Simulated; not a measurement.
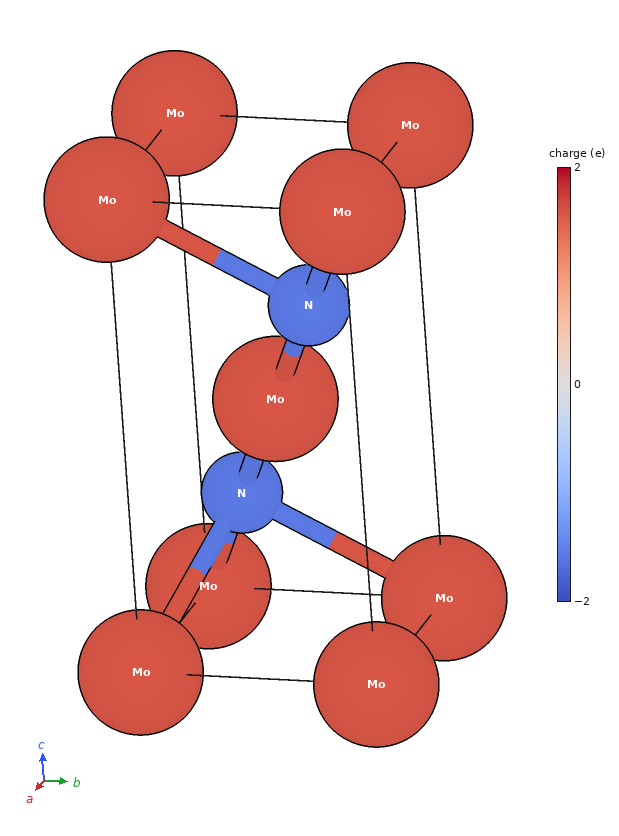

This ball-and-stick model is shown slightly off an axis. The edges of the cell (the run's own, in a reduced setting) are marked. The atoms of this MoN cell are coloured by their Bader charge.

The calculation used DFT, PAW plane waves, PBE+U, with a kinetic-energy cutoff of 420 eV, k-points about 0.33 Å⁻¹ apart, Fermi-Dirac smearing of 0.013 eV, U_eff = 2.16 eV on Mo d, collinear spins. The state is antiferromagnetic.

> Give the charges by element.

Most positive: Mo; most negative: N. Charges: about Mo +1.6 e; N -1.6 e.

Shown is a generated cell, made by putting these elements into a known structure type (the compound may or may not exist in this form), as it stood before any relaxation. A calculation with the program used it as input.

The run behind this (4 atoms in its input) took 2.2 min (wall time) on one thread (processor not recorded). The program was a development build.
